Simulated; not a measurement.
System: rocksalt LiBr, space group Fm-3m, 2 atoms in the primitive cell, relaxed with r2SCAN; unstrained, cubic a = 5.479 Å. The cell is sheared in the xy plane (engineering strain); symmetry fixes the atoms. Points keep the names of the unstrained cell; those that the strain makes unlike carry their directions on the cubic axes x, y, z. Computed with an electronic-structure code: r2SCAN, built-in PAW set, no spin polarisation, no spin-orbit coupling, 8×8×8 k mesh, 500 eV cutoff, fixed occupations.

At 0 % the lowest conduction levels at the points plotted lie 5.88 eV (Γ), 6.42 eV (L [11−1]/[111]) and 6.42 eV (L [1−1−1]/[1−11]) above the valence top at Γ.

How does each level move from −4 % to +4.81 %?

Γ goes from 5.74 through a maximum of 5.88 eV near 0 % to 5.70 eV, L [11−1]/[111] goes from 6.18 through a maximum of 6.42 eV near 0 % to 6.36 eV and L [1−1−1]/[1−11] goes from 6.37 through a maximum of 6.42 eV near 0 % to 6.13 eV. Unstrained, the L points are equivalent. At +4.81 % the lowest conduction level is 6.13 eV at L [1−1−1]/[1−11] and 6.36 eV at L [11−1]/[111] above the valence top, a splitting of 0.23 eV, or 47 meV for each 1 % of strain on average. The lowest is the one at Γ, over the whole range, so among these points the gap stays direct.

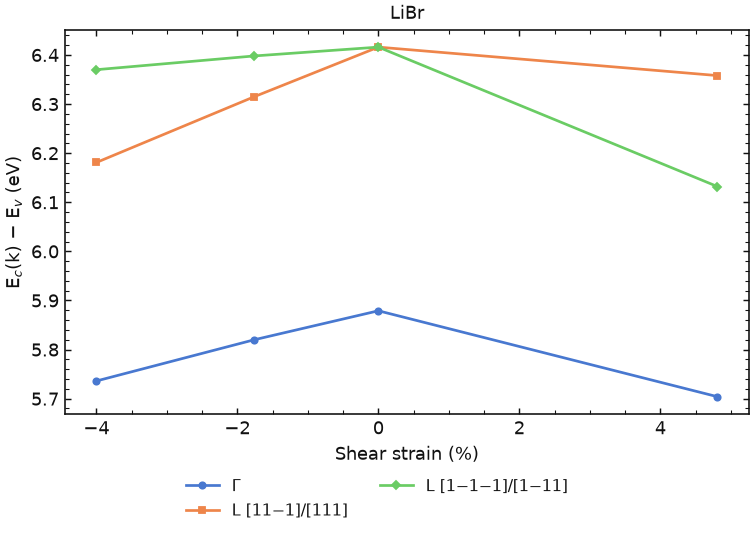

Lowest conduction level at each named k point, counted from the valence-band top at Γ.

```csv
strain,Γ (eV),L [11−1]/[111] (eV),L [1−1−1]/[1−11] (eV)
−4 %,5.74,6.18,6.37
−1.76 %,5.82,6.32,6.40
0 %,5.88,6.42,6.42
+4.81 %,5.70,6.36,6.13
```

The strain splits the threefold valence top at Γ, and levels count from its highest part. Spin-orbit coupling is left out, which matters for Br. The PAW data sets were made with another functional. LDA, GGA and most meta-GGA functionals understate gaps.

Run times: 4 timed runs behind this (r2SCAN single point; inputs of 2 atoms) needed 2 to 7.2 s of wall time each, on 2 to 4 threads of Intel Xeon Platinum 8259CL (Skylake/Cascade Lake), where recorded. Some hosts were shared, so the times are rough. The program was a development build.
